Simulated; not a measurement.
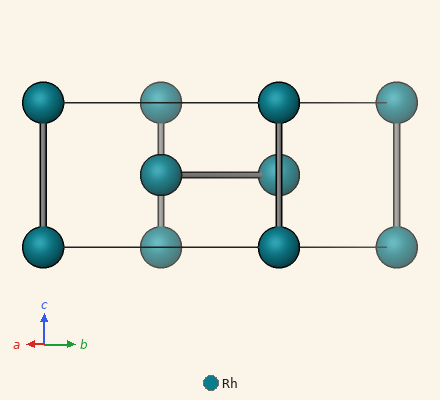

The structure, seen along [210]; the drawing may span several cells.

Given this structure, the input geometry of an electronic-structure calculation (not necessarily at equilibrium); the starting structure was generated, so it need not be a known form of this composition, written in its standard cell:

```
Rh
1.0
     4.30037    0.00000    0.00000
    -2.15018    3.72423    0.00000
     0.00000    0.00000    2.63940
Rh
3
Direct
  0.00000 0.00000 0.00000
  0.33333 0.66667 0.50000
  0.66667 0.33333 0.50000
```

> Predict the [210] zone-axis pattern (200 kV, kinematic, B = 0.8 Å²).

The spots form a rectangular net whose two shortest vectors correspond to d = 2.64 Å and 2.15 Å, 90.0° apart. They are 0 0 1 and 1 -2 0. The pattern has symmetry 2mm. No reflection of this zone is absent.

Strongest reflections with d > 0.80 Å, one of each family (|F|² from tabulated Gaussian fits of the electron scattering factors, times a small damping for the curvature of the Ewald sphere):

```json
{"hkl": "1 -2 0", "d (Å)": "2.150", "I (strongest = 100)": "100"}
{"hkl": "0 0 2", "d (Å)": "1.320", "I (strongest = 100)": "33"}
{"hkl": "1 -2 2", "d (Å)": "1.125", "I (strongest = 100)": "21"}
{"hkl": "2 -4 0", "d (Å)": "1.075", "I (strongest = 100)": "18"}
{"hkl": "0 0 1", "d (Å)": "2.639", "I (strongest = 100)": "15"}
{"hkl": "2 -4 2", "d (Å)": "0.834", "I (strongest = 100)": "7"}
```

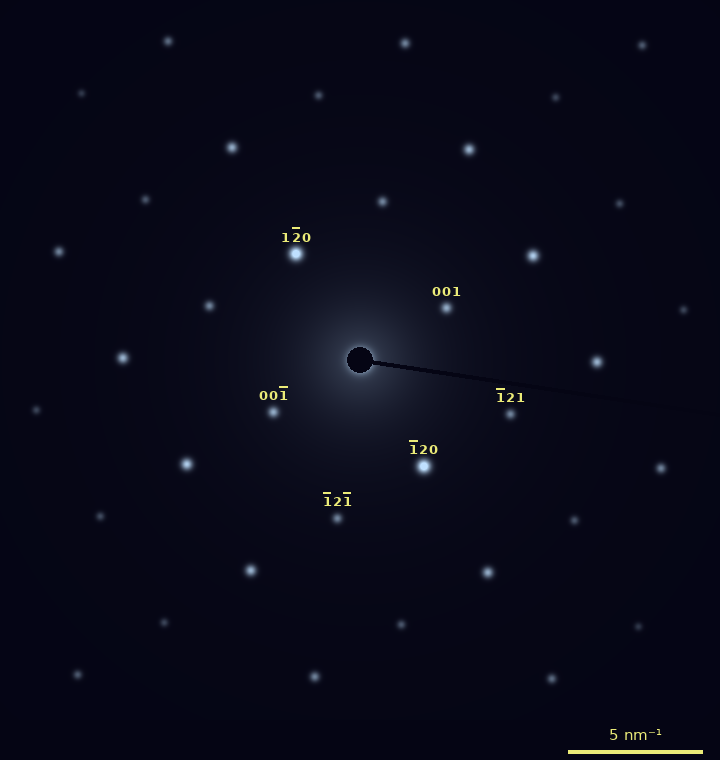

Calculated pattern, seen from the source side with [210] pointing towards the source.

Run time: a run of the calculation behind this (3 atoms in its input) needed 58 s on 2 threads of Arm Neoverse V1, with a peak memory of 0.65 GiB. Command: `dft run input.yaml --threads 2 --pin off --max-ram 6144MiB --backend cpu --events-out ev --progress --plain --runs-dir out`. The host was shared, so the time is rough. The program was a development build.
